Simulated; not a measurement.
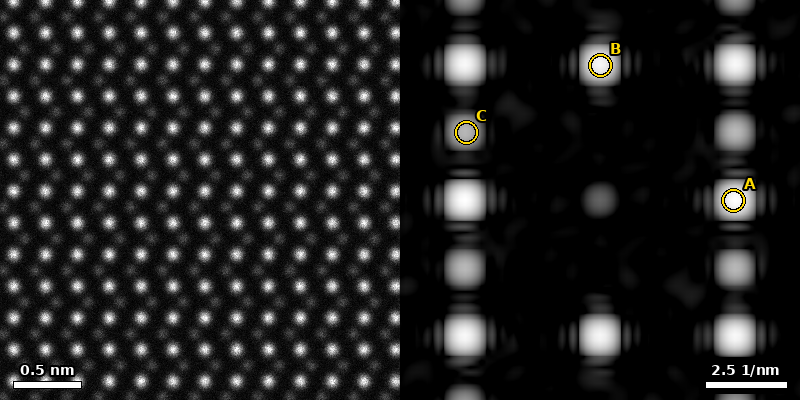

Dark-field STEM-like image of a crystal. Simulated incoherent Z contrast: every atom adds Z^1.7 spread by a probe of 0.71 Å full width; channelling and multiple scattering are left out. The probe carries 25 % of its weight in a tail 2.5 times as wide. Shot noise was added.

The right panel is the modulus of the image's Fourier transform on a logarithmic scale.

> Which lattice spacings do the marked spots stand for, and what angle do A and B enclose?

A: 2.4 Å, B: 2.4 Å, C: 2.1 Å; A and B enclose about 90°.

The crystal is V2O3 (R-3c, No. 167) along [210]; the spots are (1 -2 0), (0 0 -6) and (-1 2 -3). Model: the end point of a relaxation with DFT, PAW plane waves, r2scan; the starting structure was generated, so it need not be a known form of this composition.

The run behind this (10 atoms in its input) needed 3.8 min of wall time on 2 threads of Arm Neoverse N1, with a peak memory of 0.7 GiB. The host was shared, so the time is rough. The program was a development build.
